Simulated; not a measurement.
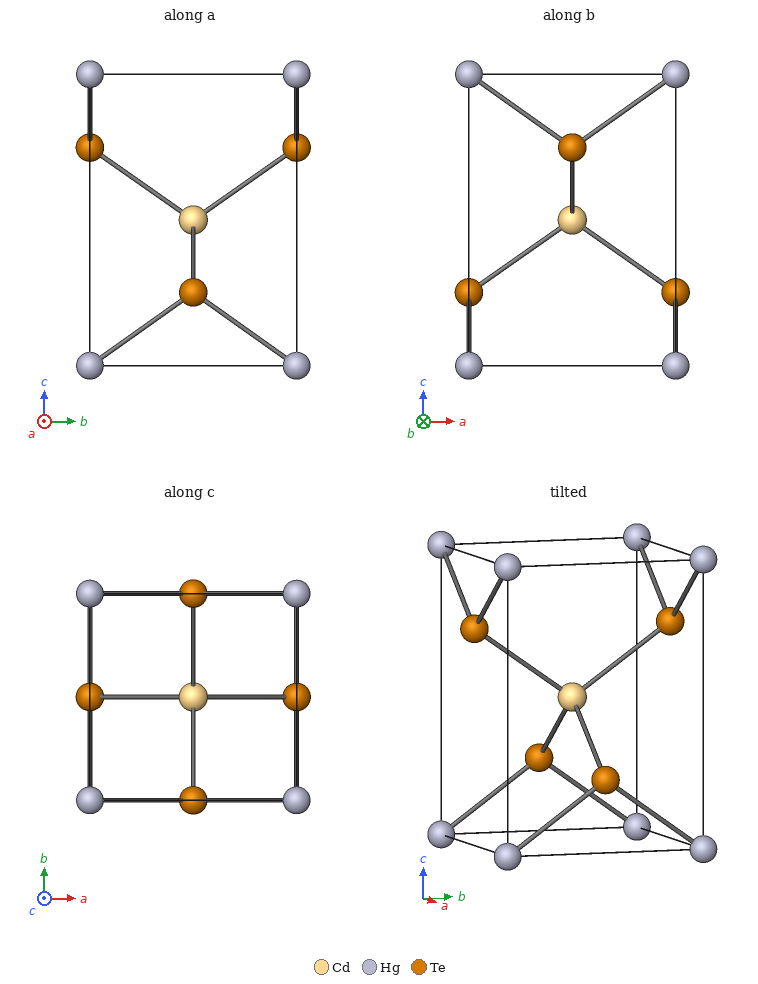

The crystal in a ball-and-stick representation, seen along the a axis, along the b axis, along the c axis and slightly off an axis. Lines trace the edges of the conventional unit cell.

Lattice parameters: a = 4.695 Å, b = 4.695 Å, c = 6.622 Å, α = 90.00°, β = 90.00°, γ = 90.00°. Put a along x and b in the xy plane.

Question: Express the structure as a POSCAR file, with free fractional coordinates to two decimals.

Answer:
```
Cd Hg Te
1.0
     4.695    0.000    0.000
     0.000    4.695    0.000
     0.000    0.000    6.622
Cd Hg Te
1 1 2
Direct
  0.50 0.50 0.50
  0.00 0.00 0.00
  0.50 0.00 0.75
  0.00 0.50 0.25
```

The model was built from a structure type filled with these elements by a generator (whether the compound takes this form wasn't checked). Earlier steps of the study, as a rule a relaxation of our own, may have changed the cell and positions, so they can lie some per cent off the listed ones. An electronic-structure calculation with the program was run on it.

Cost: the PBE single point behind this (8 atoms in its input) took 36 s of wall time on one thread of Intel Xeon 6975P-C (Granite Rapids), with a peak memory of 0.94 GiB. The host was shared, and the program was a development build.
